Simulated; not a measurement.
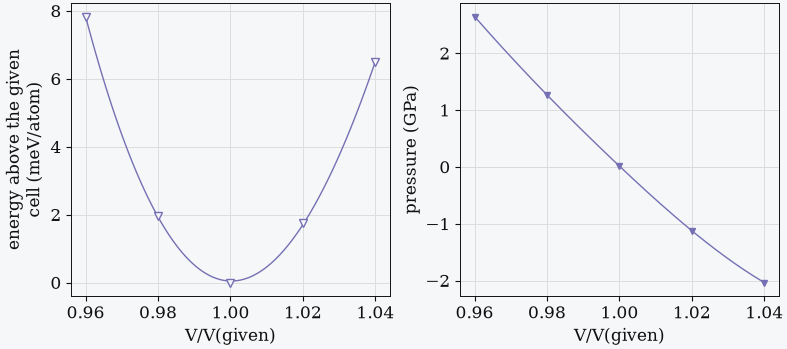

How it was computed, with an electronic-structure code: plane-wave density functional theory, PAW datasets, Gaussian smearing 0.05 eV: equation of state, the given cell scaled in volume with shape and atoms relaxed at each volume; third-order Birch-Murnaghan fit. Level: PBEsol, no spin polarisation.

- PAW set: soft_2
- wave cutoff: 420 eV
- k mesh: 6×6×8

The given structure:
```
CELL_PARAMETERS angstrom
5.15140 0.00000 0.00000
0.00000 5.15140 0.00000
0.00000 0.00000 3.60006
ATOMIC_POSITIONS crystal
La 0.50000 0.00000 0.36609
La 0.00000 0.50000 0.63391
P 0.00000 0.00000 0.00000
P 0.50000 0.50000 0.00000
```

Caption: Energy above the given cell and pressure against V/V(given) for LaP, space group P4/nmm (No. 129) (cell built by us, not taken from a database).

V(given) is 23.88 Å³/atom.

A third-order Birch–Murnaghan fit gives V0 = 23.89 Å³/atom, B0 = 59.4 GPa and B′ = 5.1. The energy above the given cell is 7.83 meV/atom at V/V(given) 0.96 and 6.50 meV/atom at 1.04; the lowest computed point is at V/V(given) 1.00 (0.00 meV/atom). The pressure falls from 2.645 GPa at V/V(given) 0.96 to −2.036 GPa at 1.04, and changes sign near 1.00. The solid is metallic at every point.

One of the inputs:
```
crystal:
  lattice:
    - [5.1514041485, 0.0, 0.0]
    - [0.0, 5.1514041485, 0.0]
    - [0.0, 0.0, 3.6000558476]
  atoms:
    - { symbol: La, position: [0.5, 0.0, 0.3660917388] }
    - { symbol: La, position: [0.0, 0.5, 0.6339082612] }
    - { symbol: P, position: [0.0, 0.0, 0.0] }
    - { symbol: P, position: [0.5, 0.5, 0.0] }
basis:
  ecutwfc: 420
  ecutrho_ratio: 4
kpoints:
  mp_grid: { grid: [6, 6, 8] }
  band_path:
    path:
      - [[0.0, 0.0, 0.0], [0.0, 0.5, 0.0], [0.5, 0.5, 0.0], [0.0, 0.0, 0.0], [0.0, 0.0, 0.5], [0.0, 0.5, 0.5], [0.5, 0.5, 0.5], [0.0, 0.0, 0.5]]
      - [[0.0, 0.5, 0.0], [0.0, 0.5, 0.5]]
      - [[0.5, 0.5, 0.0], [0.5, 0.5, 0.5]]
    npoints: 14
hamiltonian:
  xc: pbesol
scf:
  occupations: { method: gaussian, width: 0.05 }
  n_extra_bands: 17
output:
  forces: true
  stress: true
  eigenvalues: true
  populations: true
  hubbard: { sites: [{ species: La, l: f }] }
  dos: { projected: true, de: 0.02, nscf_kmesh: { grid: [9, 9, 12] } }
  bader: false
```

Launched with:
```bash
dft run input.yaml --threads 4 --pin off --max-ram 4096MiB --backend cpu --events-out ev --progress --plain --runs-dir out
```

Wall time of the runs with 4 atoms in the input, where recorded: PBEsol single point, 7.4 s; PBEsol fixed-volume relaxation (4 runs), 8.1 to 9.2 s each. They ran on 4 threads (processor not recorded). This isn't a like-for-like benchmark. The program was a development build.
